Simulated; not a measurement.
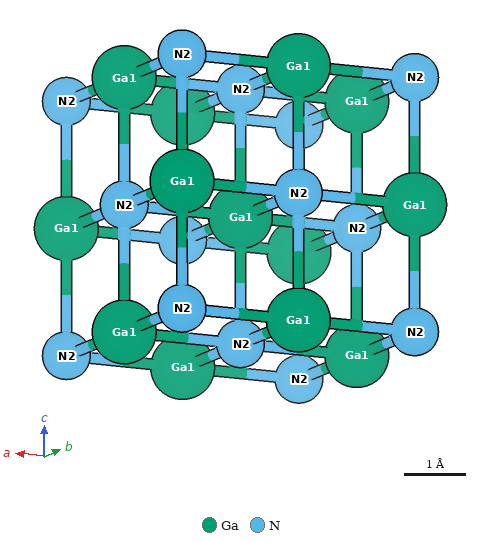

Figure 1. The starting structure (ball-and-stick view of the cell 4 times as large as that of the calculation, set on its symmetry axes, seen at an oblique angle; atoms are numbered from 1 in the order of the input). Near neighbours in the crystal (not all of them lie inside the picture): Ga has 6 N at 2.13 Å; N has 6 Ga at 2.13 Å.

**GaN: geometry relaxation**

The run: geometry relaxation of GaN (2 atoms in the cell). Method and program: DFT PBE, scalar-relativistic, plane waves, PAW, no spin polarisation.

The structure was made by a generator, so it may or may not be a known phase. Figures and captions count atoms from 1; the log counts them from 0 in places.

The program's output
```
Engine: dft, x86_64-unknown-linux-gnu
Pseudopotentials: kind: paw
Pseudopotential: Ga, paw, valence charge 13, recommended cutoff 420 eV (normal), Ga.paw
Pseudopotential: N, paw, valence charge 5, recommended cutoff 420 eV (normal), N.paw
Functional definition: PBE
  parameter kappa = 0.804
  parameter beta = 0.06672455060314922
  exchange = pbe_x(kappa = kappa, mu = beta*pi^2/3)
  correlation = pbe_c(beta = beta)
Crystal: 2 atoms, lattice volume = 19.429 Å³
Basis set: ecut = 420 eV, 339 PW (Γ), exchange–correlation on 48×48×48 points (8 copies of the dense FFT grid, shifted against one another)
Bands: 13, of which v1, the nominal top of the filled ones, is band 9 counted from 1 (8 counted from 0)
Symmetry: 48 space group operations
Space group: Fm-3m (ITA 225), of the structure as read, at distance tolerance 2.7e-5 Å
k-points: 104 of 2744
Non-local potential: Ga, projectors of the file, l = 0: 2, l = 1: 2, l = 2: 3, l = 3: 1
Non-local potential: N, projectors of the file, l = 0: 2, l = 1: 2, l = 2: 1
PAW form: soft (Blöchl's): semilocal exchange-correlation on the pseudo side does not see the compensation charge
PAW one-centre angular grid: Ga, 590 points (default); XC on 64 Gauss nodes
PAW one-centre angular grid: N, 110 points (default); XC on 64 Gauss nodes
Initial density: superposition of atomic densities (neutral atoms: chi_scale 0, normalization atom), corrected by the library's trained network
Initial wavefunctions: pseudopotential atomic-orbital guess
Functional: x = pbe(κ = 0.804, μ = 0.2195149727645171), c = pbe(β = 0.06672455060314922)
SCF iter   1: F=—  HF=-4166.963045 eV  |F-HF|=—  |Δ(HF+E_count)|=         —  Δρ=2.38e-3  dr2=3.79e-4  ethr=1.77e-3  ⟨swp⟩=4.6  Hψ=7026  notcnv=0
preconditioner: auto → none  [insulator: Δε(μ)=0.424 eV  Ē_g=19.109 eV  σ=0.020 eV  W_gap=1.00  n_scr=8 (ndim 8)  ℏωp=35.7 eV  f_vac=0.000  D(μ)=0.00/eV (n_scr^D=0)  ε∞_Penn≈4.5]
SCF iter   2: F=—  HF=-4166.963045 eV  |F-HF|=—  |Δ(HF+E_count)|=   6.85e-7  Δρ=1.19e-3  dr2=8.45e-5  ethr=2.11e-6  ⟨swp⟩=2.1  Hψ=3036  notcnv=0
SCF iter   3: F=—  HF=-4166.963099 eV  |F-HF|=—  |Δ(HF+E_count)|=   5.37e-5  Δρ=9.34e-5  dr2=6.72e-7  ethr=4.70e-7  ⟨swp⟩=2.0  Hψ=2282  notcnv=0
SCF iter   4: F=—  HF=-4166.963099 eV  |F-HF|=—  |Δ(HF+E_count)|=   7.93e-8  Δρ=3.08e-5  dr2=1.01e-7  ethr=3.73e-9  ⟨swp⟩=2.1  Hψ=2329  notcnv=0
iter 5 did not close the SCF: its close was put off for the readings that it lacked (scf_convergence_deferred on its scf_iter line)
SCF iter   5: F=-4166.963099 eV  HF=-4166.963099 eV  |F-HF|=1.55e-9  |Δ(HF+E_count)|=   7.97e-8  Δρ=9.42e-6  dr2=6.73e-9  ethr=5.58e-10  ⟨swp⟩=2.1  Hψ=2223  notcnv=0
SCF iter   6: F=-4166.963099 eV  HF=-4166.963099 eV  |F-HF|=1.51e-10  |Δ(HF+E_count)|=   3.25e-9  Δρ=1.31e-6  dr2=1.47e-10  ethr=3.74e-11  ⟨swp⟩=4.0  Hψ=6790  notcnv=0
SCF 1 converged in 6 iterations: F = -4166.963099 eV  dr2 = 1.47e-10
  greatest PAW one-centre occupation: 0.997 electrons in one spin orbital (limit 2), on the Ga atom at site 0 (counted from 0), in its partial waves of l = 2
relax step   1: F+E_penalty+E_count = -4166.96309904 eV  Δ(F+E_penalty+E_count) = +0.000e0 eV  max|allowed force component| = 5.601e-29 eV/Å  Δτ_max = 0.0000 Å  P = +0.110 GPa  Ω = 19.429 Å³  (6 SCF iters, dr2 threshold 1.00e-7 eV, accepted)
Crystal: 2 atoms, lattice volume = 19.435 Å³
Initial density: handed on by an earlier stage of this run
Initial wavefunctions: those handed on with the density
iter 1 solved again at ethr=4.93e-9 eV; its pass at ethr=3.10e-3 eV (dr2=8.87e-7 eV) is discarded
SCF iter   1: F=—  HF=-4166.963078 eV  |F-HF|=—  |Δ(HF+E_count)|=         —  Δρ=6.76e-5  dr2=8.76e-7  ethr=4.93e-9  ⟨swp⟩=2.1  Hψ=7781  notcnv=0
preconditioner: auto → none  [insulator: Δε(μ)=0.416 eV  Ē_g=19.114 eV  σ=0.020 eV  W_gap=1.00  n_scr=8 (ndim 8)  ℏωp=35.7 eV  f_vac=0.000  D(μ)=0.00/eV (n_scr^D=0)  ε∞_Penn≈4.5]
SCF iter   2: F=—  HF=-4166.963077 eV  |F-HF|=—  |Δ(HF+E_count)|=   6.19e-7  Δρ=2.54e-5  dr2=1.43e-7  ethr=4.87e-9  ⟨swp⟩=1.7  Hψ=1632  notcnv=0
iter 3 did not close the SCF: its close was put off for the readings that it lacked (scf_convergence_deferred on its scf_iter line)
SCF iter   3: F=-4166.963077 eV  HF=-4166.963077 eV  |F-HF|=6.51e-9  |Δ(HF+E_count)|=   3.14e-8  Δρ=6.36e-6  dr2=3.16e-9  ethr=7.93e-10  ⟨swp⟩=2.3  Hψ=1848  notcnv=0
iter 4 did not close the SCF: its close was put off for the readings that it lacked (scf_convergence_deferred on its scf_iter line)
SCF iter   4: F=-4166.963077 eV  HF=-4166.963077 eV  |F-HF|=6.37e-12  |Δ(HF+E_count)|=   2.60e-9  Δρ=1.90e-6  dr2=3.05e-10  ethr=1.76e-11  ⟨swp⟩=2.1  Hψ=2075  notcnv=0
iter 5 did not close the SCF: its close was put off for the readings that it lacked (scf_convergence_deferred on its scf_iter line)
SCF iter   5: F=-4166.963077 eV  HF=-4166.963077 eV  |F-HF|=9.09e-13  |Δ(HF+E_count)|=  5.55e-11  Δρ=1.43e-7  dr2=1.64e-12  ethr=1.69e-12  ⟨swp⟩=2.3  Hψ=2243  notcnv=0
SCF iter   6: F=-4166.963077 eV  HF=-4166.963077 eV  |F-HF|=9.09e-13  |Δ(HF+E_count)|=  1.82e-12  Δρ=1.01e-8  dr2=4.38e-15  ethr=1.00e-12  ⟨swp⟩=3.4  Hψ=5113  notcnv=0
SCF 2 converged in 6 iterations: F = -4166.963077 eV  dr2 = 4.38e-15
relax step   2: F+E_penalty+E_count = -4166.96307738 eV  Δ(F+E_penalty+E_count) = +2.166e-5 eV  max|allowed force component| = 9.926e-30 eV/Å  Δτ_max = 0.0000 Å  P = +0.039 GPa  Ω = 19.435 Å³  energy of the carried Pulay correction = -2.464e-5 eV  (6 SCF iters, accepted)
Initial wavefunctions: pseudopotential atomic-orbital guess (no wavefunctions were taken with the density)
iter 1 solved again at ethr=7.82e-9 eV; its pass at ethr=3.10e-3 eV (dr2=1.41e-6 eV) is discarded
SCF iter   1: F=—  HF=-4166.963078 eV  |F-HF|=—  |Δ(HF+E_count)|=         —  Δρ=1.14e-7  dr2=1.56e-12  ethr=7.82e-9  ⟨swp⟩=3.0  Hψ=11120  notcnv=0
eigensolver tolerance schedule: the retry pair's looser diagonalisation over-reported the residual by 902725.66 of it (diagonalisation noise at an unbounded share of the residual, at the tolerance the schedule requests for it); recorded, not acted on — ethr = c·dr2/N_el stays at c = 1.0e-1
preconditioner: auto → none  [insulator: Δε(μ)=0.417 eV  Ē_g=19.114 eV  σ=0.020 eV  W_gap=1.00  n_scr=8 (ndim 8)  ℏωp=35.7 eV  f_vac=0.000  D(μ)=0.00/eV (n_scr^D=0)  ε∞_Penn≈4.5]
iter 2 did not close the SCF: its close was put off for the readings that it lacked (scf_convergence_deferred on its scf_iter line)
SCF iter   2: F=-4166.963077 eV  HF=-4166.963077 eV  |F-HF|=0.00e0  |Δ(HF+E_count)|=   4.17e-7  Δρ=7.54e-8  dr2=6.91e-13  ethr=1.00e-12  ⟨swp⟩=2.3  Hψ=2281  notcnv=0
iter 3 did not close the SCF: its close was put off for the readings that it lacked (scf_convergence_deferred on its scf_iter line)
SCF iter   3: F=-4166.963077 eV  HF=-4166.963077 eV  |F-HF|=0.00e0  |Δ(HF+E_count)|=  9.09e-13  Δρ=4.56e-8  dr2=2.41e-13  ethr=1.00e-12  ⟨swp⟩=1.0  Hψ=1352  notcnv=0
iter 4 did not close the SCF: its close was put off for the readings that it lacked (scf_convergence_deferred on its scf_iter line)
SCF iter   4: F=-4166.963077 eV  HF=-4166.963077 eV  |F-HF|=9.09e-13  |Δ(HF+E_count)|=  9.09e-13  Δρ=2.85e-8  dr2=9.20e-14  ethr=1.00e-12  ⟨swp⟩=1.0  Hψ=1352  notcnv=0
iter 5 did not close the SCF: its close was put off for the readings that it lacked (scf_convergence_deferred on its scf_iter line)
SCF iter   5: F=-4166.963077 eV  HF=-4166.963077 eV  |F-HF|=9.09e-13  |Δ(HF+E_count)|=  9.09e-13  Δρ=1.24e-8  dr2=1.89e-14  ethr=1.00e-12  ⟨swp⟩=1.0  Hψ=1352  notcnv=0
SCF iter   6: F=-4166.963077 eV  HF=-4166.963077 eV  |F-HF|=9.09e-13  |Δ(HF+E_count)|=  9.09e-13  Δρ=8.43e-9  dr2=8.45e-15  ethr=1.00e-12  ⟨swp⟩=2.0  Hψ=3999  notcnv=0
SCF 3 converged in 6 iterations: F = -4166.963077 eV  dr2 = 8.45e-15
relax step   3: F+E_penalty+E_count = -4166.96307738 eV  Δ(F+E_penalty+E_count) = +9.095e-13 eV  max|allowed force component| = 7.330e-30 eV/Å  Δτ_max = 0.0000 Å  P = +0.041 GPa  Ω = 19.435 Å³  stress off target by 4.08e-2 GPa  SCF on the basis re-selected at this cell (its energy is not comparable with the rows above)  (6 SCF iters)
```

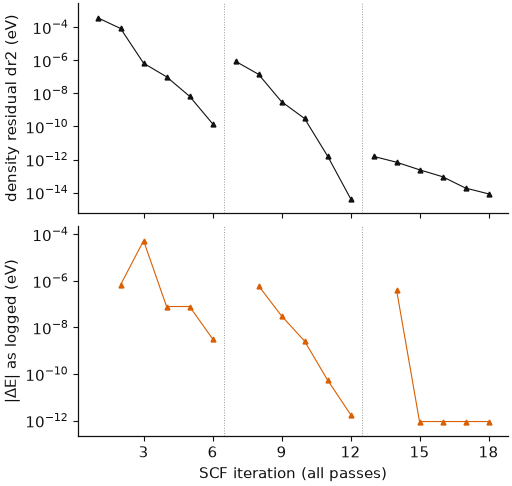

Figure 2. Convergence of the self-consistent field: density residual dr2 and size of the energy change against the SCF iteration. The dotted lines part the SCF passes of the relaxation: geometry steps, rejected trials and re-solves on a re-selected basis. The passes take 6, 6 and 6 iterations.

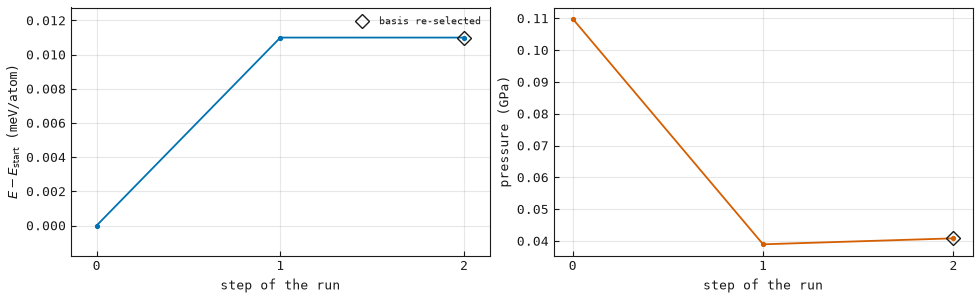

Figure 3. Progress of the relaxation, step by step (the first geometry is step 0 here and step 1 in the log). The atoms keep their places (all moves are under 0.005 Å). The cell stays as it was. The space group stays Fm-3m (No. 225). After 1 geometry step the energy has risen by next to nothing (0.0 meV per atom). All forces vanish by symmetry, so only the cell relaxes. Pressure: 0.11 GPa at the start and 0.04 GPa at the end. A last SCF at the same geometry on a re-selected plane-wave basis shifts the energy by next to nothing (0.0 meV per atom).

```
basis re-selected at this cell: Δ(F+E_penalty+E_count) = +9.095e-13 eV, ΔP = +0.002 GPa vs the last step (what re-selecting the basis moved, of the pressure what is left beyond the Pulay correction that the steps carried, after the strain that the cell walked since its last selection, with what the two solves' SCF thresholds leave and, on support functions, any second-order correction that the steps lacked; it is no measure of the basis error at this ecutwfc). This SCF's stress stands 4.08e-2 GPa from its target on what of the cell is left free (relax.cell.stress_tol is 5.00e-2 GPa) and its largest allowed force component is 7.33e-30 eV/Å (relax.f_tol is 1.00e-2 eV/Å): within both
SCF converged after 6 iterations
Free energy (F): -4166.963077 eV
Harris-Foulkes:  -4166.963077 eV  (|F-HF|=9.09e-13)
Internal energy: -4166.963077 eV  (E = F + TS)
E sigma→0 (E₀):  -4166.963077 eV
Fermi energy:    12.879340 eV
--- Per-component energies (eV) ---
  E_band       = 39.053366
  E_kinetic    = 246.955211
  E_local      = -1691.180829  (includes V_loc(G=0)·N_el)
  E_nonlocal   = 477.012580
  E_hartree    = 791.762332
  E_xc         = -128.148611
  E_vxc        = -133.517264  (∫ρ·V_xc dr)
  E_paw        = -2123.895612  (= ΣΔE_a)
  E_vpaw       = -443.740831  (= ΣTr[D̂ρ^β])
  E_aug_tail   = -0.000170  (compensation charges beyond the density's cutoff)
  E_ewald      = -1739.467979
  E_smearing   = -0.000000  (= −TS)
  E_closure    = 0.000000  (closes the sum)
  Σ components = -4166.963077   (vs F -4166.963077, Δ=0.00e0)
--- Forces (eV/Å), atoms counted from 1 ---
  atom   1  Ga     0.00000000    -0.00000000    -0.00000000
  atom   2  N     -0.00000000     0.00000000     0.00000000
  max |Σ_I F_I| component: 1.27e-29 eV/Å
--- Stress (GPa, compression-positive) ---
        0.040836      -0.000000       0.000000
       -0.000000       0.040836      -0.000000
        0.000000      -0.000000       0.040836
  P = ⅓ Tr σ = 0.0408 GPa (0.408 kbar)
--- Band table (eV; the first three rows and the last of 104) ---
  k-point 0: bands = ["-4.3407", "-1.3920", "-1.3920", "-1.3920", "-1.3039", "-1.3039", "12.1867", "12.1867", "12.1867", "14.5711", "27.1250", "27.1250", "27.1250"]
  k-point 1: bands = ["-4.2443", "-1.3955", "-1.3866", "-1.3866", "-1.3107", "-1.3107", "11.4737", "12.1957", "12.1957", "15.1778", "25.5061", "26.6908", "26.6908"]
  k-point 2: bands = ["-3.9597", "-1.4049", "-1.3835", "-1.3835", "-1.3173", "-1.3173", "10.1357", "12.2256", "12.2256", "16.1795", "23.7756", "25.5695", "25.5695"]
  k-point 103: bands = ["-2.6835", "-1.4267", "-1.3583", "-1.3351", "-1.1346", "1.3781", "7.0852", "7.9276", "8.1703", "17.2530", "22.3980", "22.6146", "23.1916"]
--- Relaxed structure (2 steps of the walk, 2 accepted, 1 SCFs on fresh bases) ---
  F+E_penalty+E_count = -4166.96307738 eV   max|allowed force component| = 7.330e-30 eV/Å   (the final SCF, on the basis selected at the relaxed cell)
  cell:  # Å, volume = 19.4354 Å³
    - [6.369215041119485e-36, 2.133969304667925, 2.133969304667925]
    - [2.133969304667925, -2.547686016447795e-35, 2.133969304667925]
    - [2.133969304667925, 2.133969304667925, 5.732293537007539e-35]
  atoms:
    - { symbol: Ga, position: [0.5, 0.5, 0.5] }
    - { symbol: N, position: [-1.8804375257959914e-36, 8.69702355680646e-36, 1.1752734536224949e-36] }
```

Trajectory as extended XYZ (Å, eV, eV/Å), 3 frames, from step=1 to step=3
```
2
Lattice="0.0000 2.1337 2.1337 2.1337 0.0000 2.1337 2.1337 2.1337 0.0000" Properties=species:S:1:pos:R:3:forces:R:3 step=1 energy=-4166.96310 pressure_GPa=0.11
Ga    2.1337    2.1337    2.1337    0.0000   0.0000   0.0000
N     0.0000    0.0000    0.0000    0.0000   0.0000   0.0000
2
Lattice="0.0000 2.1340 2.1340 2.1340 0.0000 2.1340 2.1340 2.1340 0.0000" Properties=species:S:1:pos:R:3:forces:R:3 step=2 energy=-4166.96308 pressure_GPa=0.04
Ga    2.1340    2.1340    2.1340    0.0000   0.0000   0.0000
N     0.0000    0.0000    0.0000    0.0000   0.0000   0.0000
2
Lattice="0.0000 2.1340 2.1340 2.1340 0.0000 2.1340 2.1340 2.1340 0.0000" Properties=species:S:1:pos:R:3:forces:R:3 step=3 energy=-4166.96308 pressure_GPa=0.04
Ga    2.1340    2.1340    2.1340    0.0000   0.0000   0.0000
N     0.0000    0.0000    0.0000    0.0000   0.0000   0.0000
```

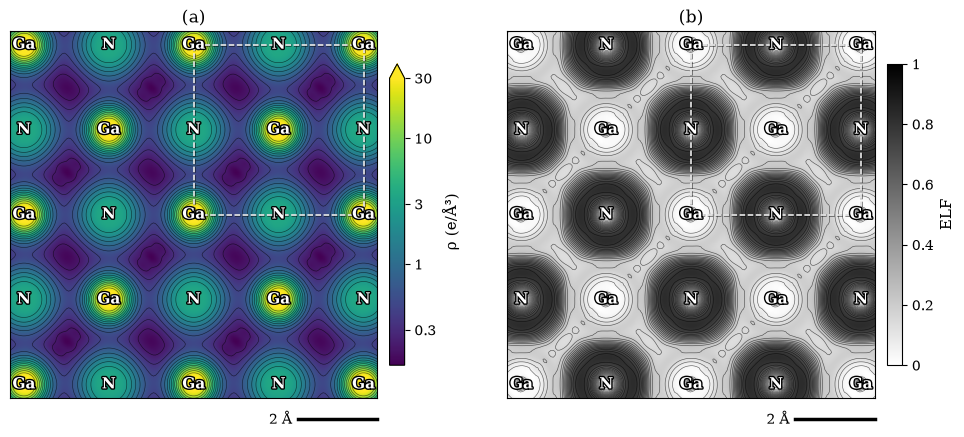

Figure 4. (a) valence electron density; (b) electron localisation function on the (010) plane of the conventional cell. Atoms in the plane: Ga and N. Ga–N (2.13 Å): ρ at the midpoint is about 0.5 e/Å³; the ELF is about 0.35 at the midpoint. Away from the nuclei the density in this plane falls to 0.16 e/Å³ at its lowest. The plotted fields are those of the smooth pseudo-waves, so they aren't physical inside the PAW spheres.

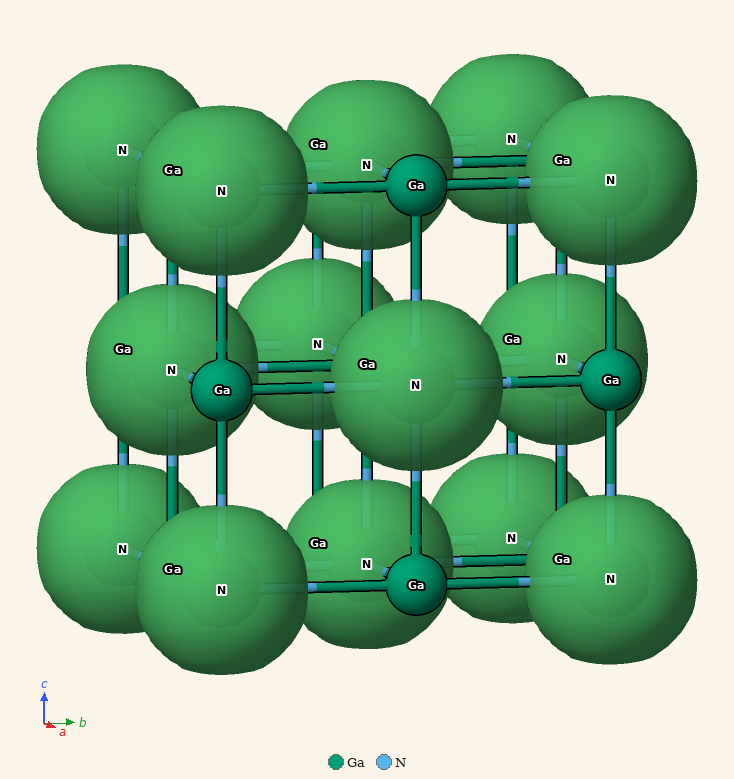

Figure 5. Isosurface of the ELF at 0.65 (green), seen slightly off an axis. Only the valence region is drawn (cores and ρ < 0.01 e/Å³ removed). Sticks mark near contacts. The outline is the cell set on symmetry axes. Values along some short contacts: Ga–N (2.13 Å): the ELF is about 0.35 at the midpoint.

This output came from the following input.

The input
```yaml
crystal:
  lattice:
    - [0.0, 2.1337343016, 2.1337343016]
    - [2.1337343016, 0.0, 2.1337343016]
    - [2.1337343016, 2.1337343016, 0.0]
  atoms:
    - { symbol: Ga, position: [0.5, 0.5, 0.5] }
    - { symbol: "N", position: [0.0, 0.0, 0.0] }
basis:
  ecutwfc: 420
kpoints:
  mp_grid: { grid: [14, 14, 14] }
hamiltonian:
  xc: pbe
scf:
  occupations: { method: gaussian, width: 0.02 }
output:
  forces: true
  stress: true
  eigenvalues: true
  write_density: true
  write_potential: true
  elf: true
  volumetric_format: npy
relax:
  adjacent_minimum: "off"
  f_tol: 0.01
  max_steps: 80
  cell: { stress_tol: 0.05 }
```

Launched with:
```bash
dft run input.yaml --threads 1 --pin off --max-ram 2560MiB --backend cpu --events-out ev --progress --plain --runs-dir out
```

Summary

```tsv
quantity	value
outcome	converged
space group (tolerance 0.01 Å)	Fm-3m (225)
electrons treated	18
free energy	−4166.9631 eV
Fermi energy	12.879 eV
gap on the k-point mesh	0.42 eV
pressure	0.04 GPa
final volume	19.44 Å³
largest force (length of the vector) at the end	under 0.001 eV/Å
final cell	a = 3.018 Å, b = 3.018 Å, c = 3.018 Å, α = 60.00°, β = 60.00°, γ = 60.00°
hardware	1 thread of Intel Xeon (Granite Rapids), 16 GiB of memory available, shared host
wall time	4.3 s
peak memory	0.41 GiB
```
